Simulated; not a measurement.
HC16: several calculations on one system

### Relaxation

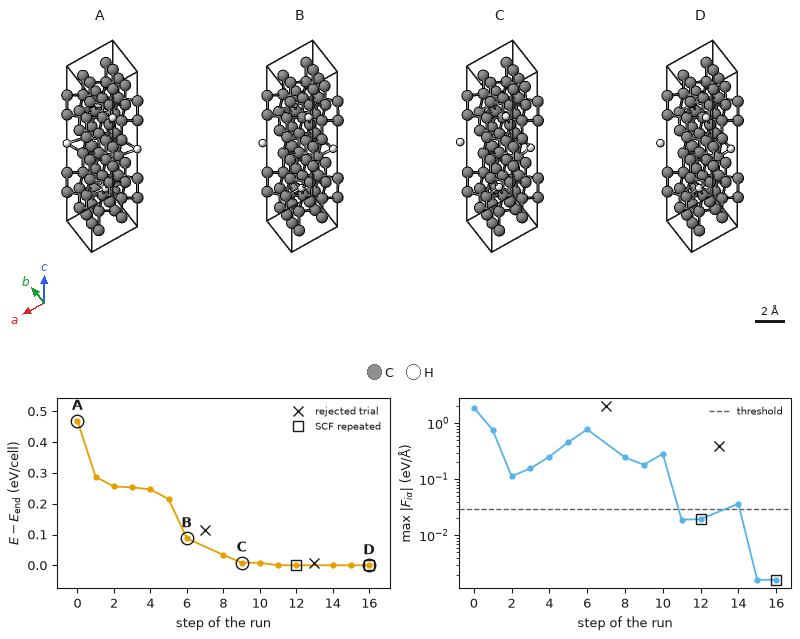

Frames of a relaxation of a defect cell of composition HC$_{16}$ (cell charge +1), marked on the history of the run. A ball-and-stick model of the conventional cell (3 times the calculation's cell) (origin shifted), seen from a free direction. Lengths and directions refer to the drawn axes.

It is an interstitial H in diamond C. The run was meant to prepare an end point of a later path (interstitial hop) calculation, from a guessed geometry; whether the relaxed structure still is that end point isn't judged here.

Level of theory: DFT PBE, scalar-relativistic, plane waves, PAW.

Input
```yaml
crystal:
  lattice:
    - [0.0, 3.57, 3.57]
    - [3.57, 0.0, 3.57]
    - [3.57, 3.57, 0.0]
  atoms:
    - { symbol: C, position: [0.0, 0.0, 0.0] }
    - { symbol: C, position: [0.125, 0.125, 0.125] }
    - { symbol: C, position: [0.0, 0.0, 0.5] }
    - { symbol: C, position: [0.125, 0.125, 0.625] }
    - { symbol: C, position: [0.0, 0.5, 0.0] }
    - { symbol: C, position: [0.125, 0.625, 0.125] }
    - { symbol: C, position: [0.0, 0.5, 0.5] }
    - { symbol: C, position: [0.125, 0.625, 0.625] }
    - { symbol: C, position: [0.5, 0.0, 0.0] }
    - { symbol: C, position: [0.625, 0.125, 0.125] }
    - { symbol: C, position: [0.5, 0.0, 0.5] }
    - { symbol: C, position: [0.625, 0.125, 0.625] }
    - { symbol: C, position: [0.5, 0.5, 0.0] }
    - { symbol: C, position: [0.625, 0.625, 0.125] }
    - { symbol: C, position: [0.5, 0.5, 0.5] }
    - { symbol: C, position: [0.625, 0.625, 0.625] }
    - { symbol: H, position: [0.8129084, 0.8180489, 0.0575766] }
total_charge: 1
basis:
  ecutwfc: 420.0
kpoints:
  mp_grid: { grid: [3, 3, 3] }
hamiltonian:
  xc: pbe
scf:
  occupations: { method: gaussian, width: 0.05 }
  lower_state_search: "off"
relax:
  f_tol: 0.03
  max_steps: 60
  adjacent_minimum: "off"
```

Command:
```bash
dft run input.yaml --threads 1 --pin off --max-ram 3072MiB --backend cpu --events-out ev --progress --plain --runs-dir out
```

What happens along the run?

The energy falls by 0.469 eV per cell of the calculation in 12 accepted moves (16 points after the start). Largest force component: 1.9 eV/Å at the start, 0.0016 eV/Å at the end. The line search rejected the trial steps at points 7, 13 of the run, counted from 0. 2 steps only repeated the SCF at the same geometry. The forces were under the threshold at step 11 (counted from 0), but the run went on from there. The atom that moves furthest is H17 (0.46 Å along [1 1 0]). By element the largest moves are H 0.46 Å, C 0.13 Å. The cell stays as it was. Some distances before and after: C5–H17 1.494 → 1.938 Å, C14–H17 1.495 → 1.938 Å, C10–H17 1.467 → 1.182 Å, C1–C10 1.546 → 1.796 Å. Bond angles that change, for instance: C1–C2–C9 109.5° → 102.4°, C2–C1–C10 109.5° → 103.6°, C2–C1–C4 109.5° → 115.2°. From step 0 to 6: H17 moves most (0.30 Å), energy −0.381 eV per cell of the calculation. From step 6 to 9: H17 moves most (0.19 Å), energy −78.8 meV per cell of the calculation. From step 9 to 16: H17 moves most (0.15 Å), energy −8.9 meV per cell of the calculation.

| step | E − E(0), meV/atom | largest force component, eV/Å | note |
| --- | --- | --- | --- |
| 0 | 0.00 | 1.8997 |  |
| 1 | -10.71 | 0.7605 |  |
| 2 | -12.53 | 0.1134 |  |
| 3 | -12.70 | 0.1567 |  |
| 4 | -13.08 | 0.2530 |  |
| 5 | -14.93 | 0.4587 |  |
| 6 | -22.44 | 0.7753 |  |
| 7 | -20.88 | 1.9934 | rejected |
| 8 | -25.61 | 0.2461 |  |
| 9 | -27.07 | 0.1818 |  |
| 10 | -27.10 | 0.2838 |  |
| 11 | -27.58 | 0.0190 |  |
| 12 | -27.58 | 0.0195 | same geometry, SCF repeated |
| 13 | -27.20 | 0.3866 | rejected |
| 14 | -27.59 | 0.0367 |  |
| 15 | -27.60 | 0.0016 |  |
| 16 | -27.60 | 0.0016 | same geometry, SCF repeated |

Limits of the set-up: the periodic images lie only 5.0 Å apart, so the values are limited by the cell's size; the cell is charged, on a uniform background, and energies carry no finite-size correction.

### Relaxation

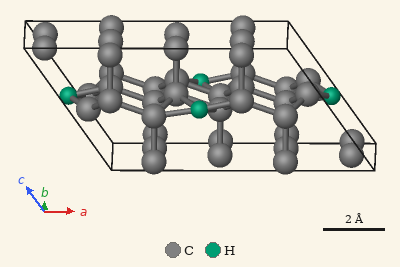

A defect cell of composition HC$_{16}$ (cell charge +1), before the relaxation. A ball-and-stick model of the conventional cell (2 times the calculation's cell) (origin shifted), seen from a free direction. Lengths and directions refer to the drawn axes.

It is an interstitial H in diamond C. The run was meant to prepare an end point of a later path (interstitial hop) calculation, from a guessed geometry; whether the relaxed structure still is that end point isn't judged here.

Computed with an electronic-structure code, DFT PBE, scalar-relativistic, plane waves, PAW.

Input file:
```yaml
crystal:
  lattice:
    - [0.0, 3.57, 3.57]
    - [3.57, 0.0, 3.57]
    - [3.57, 3.57, 0.0]
  atoms:
    - { symbol: C, position: [0.0, 0.0, 0.0] }
    - { symbol: C, position: [0.125, 0.125, 0.125] }
    - { symbol: C, position: [0.0, 0.0, 0.5] }
    - { symbol: C, position: [0.125, 0.125, 0.625] }
    - { symbol: C, position: [0.0, 0.5, 0.0] }
    - { symbol: C, position: [0.125, 0.625, 0.125] }
    - { symbol: C, position: [0.0, 0.5, 0.5] }
    - { symbol: C, position: [0.125, 0.625, 0.625] }
    - { symbol: C, position: [0.5, 0.0, 0.0] }
    - { symbol: C, position: [0.625, 0.125, 0.125] }
    - { symbol: C, position: [0.5, 0.0, 0.5] }
    - { symbol: C, position: [0.625, 0.125, 0.625] }
    - { symbol: C, position: [0.5, 0.5, 0.0] }
    - { symbol: C, position: [0.625, 0.625, 0.125] }
    - { symbol: C, position: [0.5, 0.5, 0.5] }
    - { symbol: C, position: [0.625, 0.625, 0.625] }
    - { symbol: H, position: [1.05401814, 0.82775423, -0.19206748] }
total_charge: 1
basis:
  ecutwfc: 420.0
kpoints:
  mp_grid: { grid: [3, 3, 3] }
hamiltonian:
  xc: pbe
scf:
  occupations: { method: gaussian, width: 0.05 }
  lower_state_search: "off"
relax:
  f_tol: 0.03
  max_steps: 60
  adjacent_minimum: "off"
```

Command:
```bash
dft run input.yaml --threads 1 --pin off --max-ram 3072MiB --backend cpu --events-out ev --progress --plain --runs-dir out
```

### What does the optimiser find from here?

After 8 geometry steps the energy has fallen by 0.467 eV per cell of the calculation. The largest force component goes from 2 to 0.012 eV/Å. H17 moves most: 0.43 Å along [1 −1 0]. Largest moves by element: H 0.43 Å, C 0.13 Å. The cell stays as it was. Among the contacts that change: C6–H17 1.519 → 1.937 Å, C5–H17 1.528 → 1.938 Å, C3–H17 1.443 → 1.184 Å, C3–C4 1.546 → 1.797 Å. Bond angles that change, for instance: C4–C7–C8 109.5° → 102.4°, C3–C4–C7 109.5° → 103.6°, C7–C4–C11 109.5° → 115.2°. The run took 23 s on 1 thread of Intel(R) Xeon(R) Platinum 8488C (Sapphire Rapids) (shared host), peak memory 0.39 GiB.

The structure at the end:

```
C H
1.0
     0.00000    3.57000    3.57000
     3.57000    0.00000    3.57000
     3.57000    3.57000    0.00000
C H
16 1
Direct
  0.99985 0.99662 0.01599
  0.13045 0.12148 0.13013
  0.98759 0.98866 0.49340
  0.13663 0.13216 0.63677
  0.99827 0.49411 0.00690
  0.12589 0.61860 0.13150
  0.99371 0.49539 0.50414
  0.12432 0.60968 0.62889
  0.50389 0.99352 0.00586
  0.62547 0.12223 0.13023
  0.50232 0.99522 0.50418
  0.62178 0.12137 0.63024
  0.49941 0.49537 0.00586
  0.62474 0.61970 0.13016
  0.49866 0.49533 0.50330
  0.62027 0.61962 0.63205
  0.06079 0.90868 0.71833
```

After the run, drawn alike:

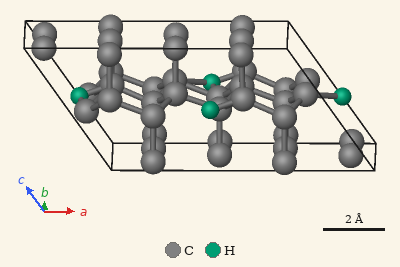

Limits of the set-up: the periodic images lie only 5.0 Å apart, so the values are limited by the cell's size; the cell is charged, on a uniform background, and energies carry no finite-size correction.

### Path

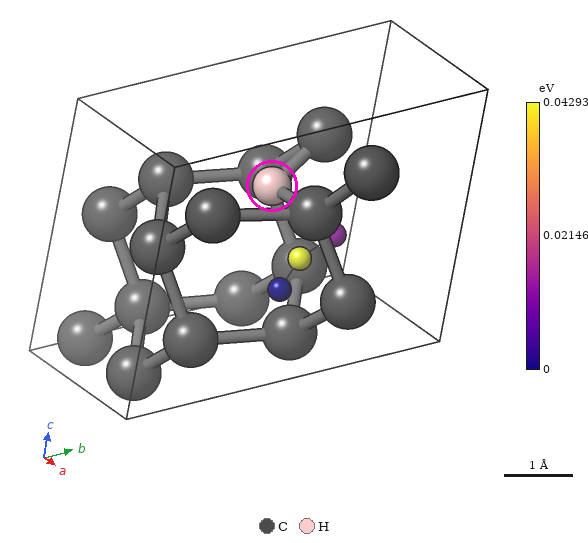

A search for the minimum-energy path of C with an interstitial H (17 atoms in the cell, charge +1) by the nudged elastic band. Images are numbered from 0 (start) to 4 (end). The start is drawn whole; smaller spheres mark the moving atoms (H) in the later images, joined by lines and coloured by the energy of the image relative to the start. Style: ball-and-stick. Shown: the reduced simulation cell (origin moved), slightly off an axis. The moving atom is ringed, with any periodic copies. Lengths and directions refer to the drawn axes. Bonds to atoms that aren't drawn are left out.

These are results of DFT PBE, scalar-relativistic, plane waves, PAW, not measurements. Set-up: plane-wave cutoff 420 eV; k-point mesh 3 × 3 × 3; Gaussian smearing 0.05 eV; 3 movable images; climbing image; force threshold 0.05 eV/Å; iteration limit 80; starting path by image-dependent pair potential.

Q: Describe the path and its energy.

A: The H atom travels furthest, 1.55 Å from end to end, along [2 0 −3], on a path that bends up to 0.88 Å away from the straight line. At the highest image its nearest neighbour (C) is 1.16 Å away, against 1.18 Å at the start, and the surrounding atoms stand up to 0.10 Å off the mean of their end positions. Breaking: 2 C–H (1.18 → 1.62–2.37 Å). Forming: 2 C–H (2.10–2.35 → 1.18 Å). The barrier is about 0.043 eV in both directions, with image 3 at the top; the ends have the same energy. The band converged in 17 iterations. The largest component of the band force went from 3.5 to 0.026 eV/Å. The climbing image converged on the top of the path. A check of its curvatures didn't confirm a first-order saddle.

Limits of the set-up: the periodic images lie only 5.0 Å apart, so the values are limited by the cell's size; the cell is charged, on a uniform background, and energies carry no finite-size correction.
